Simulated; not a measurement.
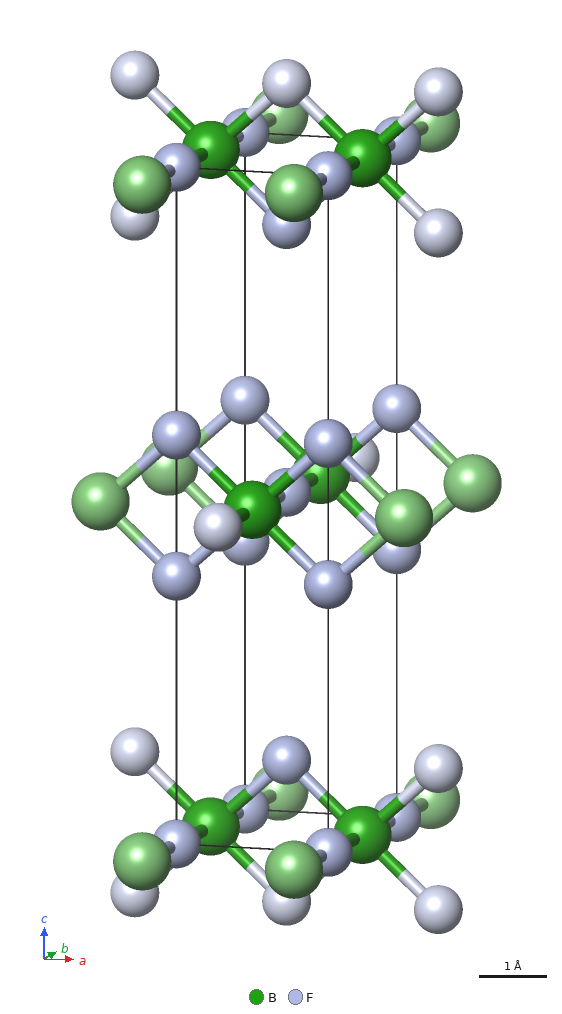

Ball-and-stick representation of a periodic structure, projected slightly off an axis. The conventional unit cell is outlined; an atom on or near a face, edge or corner is repeated at each equivalent position. Atoms of adjacent cells appear where they bond to atoms in the box, in fainter colours. Cell: a = 2.41 Å, b = 3.30 Å, c = 10.35 Å, α = 90.00°, β = 90.00°, γ = 90.00°.

The initial geometry was a random cell made by a generator, so it need not be a real form of the compound. Earlier steps of the study, as a rule a relaxation of our own, may have changed the cell and positions, so they can lie some per cent off the listed ones. An electronic-structure calculation with the program was run on it.

Question: Notes on the structure:

Answer: It has the composition BF$_{3}$. The atoms follow space group Immm (No. 71); the Bravais lattice is body-centred orthorhombic. Counting shared atoms by their share gives 2 B, 6 F, or 8 atoms. Going by the bonds shown, the numbers of neighbours are B 6 and F 2.

Run with an electronic-structure code, DFT PBE, scalar-relativistic, plane waves, PAW and these settings: an energy cutoff of 420 eV, k-points about 0.27 Å⁻¹ apart, Gaussian smearing of 0.02 eV, no spin polarisation.

Question: Is it conducting or gapped at this level?

Answer: An insulator at this level, with a gap of 7.05 eV, direct.

Question: Predict the Bader charges.

Answer: B +2.36 e; F -0.79 e.

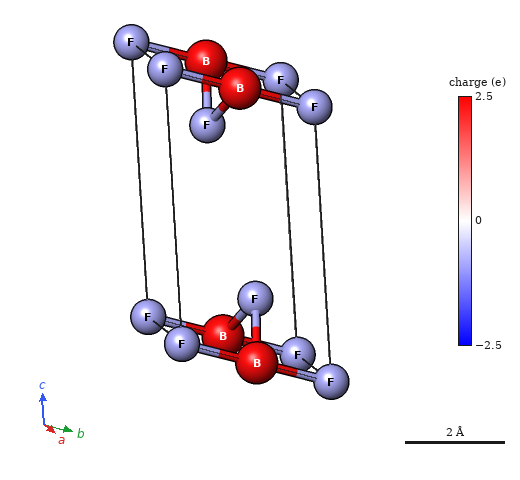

The atoms coloured by those charges. The run's cell of 4 atoms is drawn in a reduced setting, so axes and origin can differ from the first picture.

Question: Is this an equilibrium geometry for the method given?

Answer: Yes. All forces vanish to within 0.01 eV/Å. The pressure is 0.0 GPa, close to zero.

The PBE single point behind this (4 atoms in its input) took 52 s of wall time on one thread of Intel Xeon 6975P-C (Granite Rapids), with a peak memory of 0.7 GiB. The command was `dft run input.yaml --threads 1 --pin off --max-ram 2560MiB --backend cpu --events-out ev --progress --plain --runs-dir out`. The host was shared, and the program was a development build.
